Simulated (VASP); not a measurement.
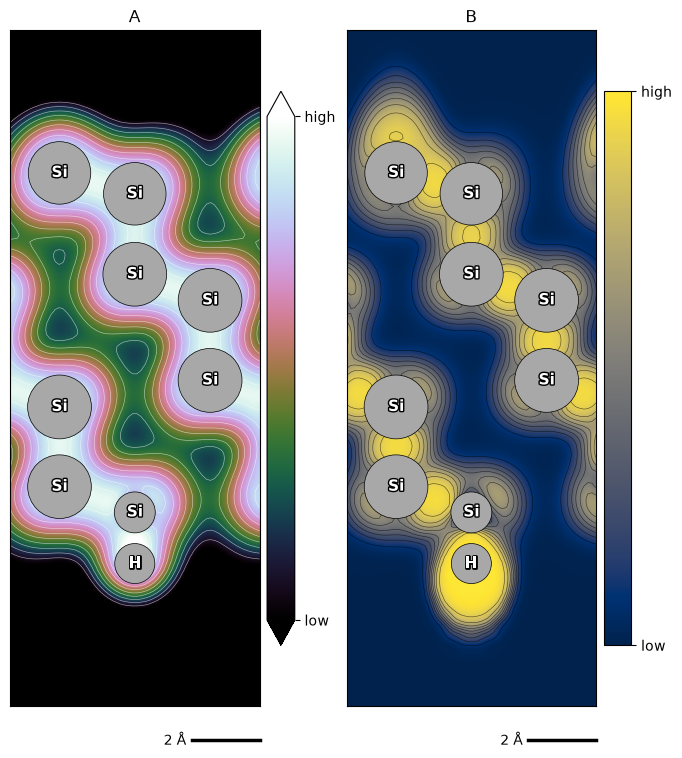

Si8H (slab): 2 fields on the (110) plane of the calculation cell, a cut from vacuum to vacuum, with unlabelled colour scales. Grey discs cover the atomic cores.

These are results of Kohn-Sham DFT of a periodic cell, PBEsol, VASP PAW PBE potentials, recommended (VASP), not measurements.

The panels show electron localisation function and valence pseudo-density in some order. Assign them.

Panel A: valence pseudo-density. Panel B: electron localisation function. From the grid: Si–H (1.51 Å): ρ at the midpoint is about 0.73 e/Å³; the ELF climbs to about 1 towards the hydrogen, as it does in any bond to H (a covalent bond by its length). Si–Si (2.30 Å): the density is about 0.59 e/Å³ at the midpoint; the ELF peaks at about 0.95 between the atoms, as expected for a shared electron pair.

Timing: the VASP run behind this needed 4.2 min of wall time on one MPI rank of Intel Xeon 6975P-C (Granite Rapids). Command: `mpirun -np 1 vasp_std > vasp.out`. The host was shared, so the time is rough.
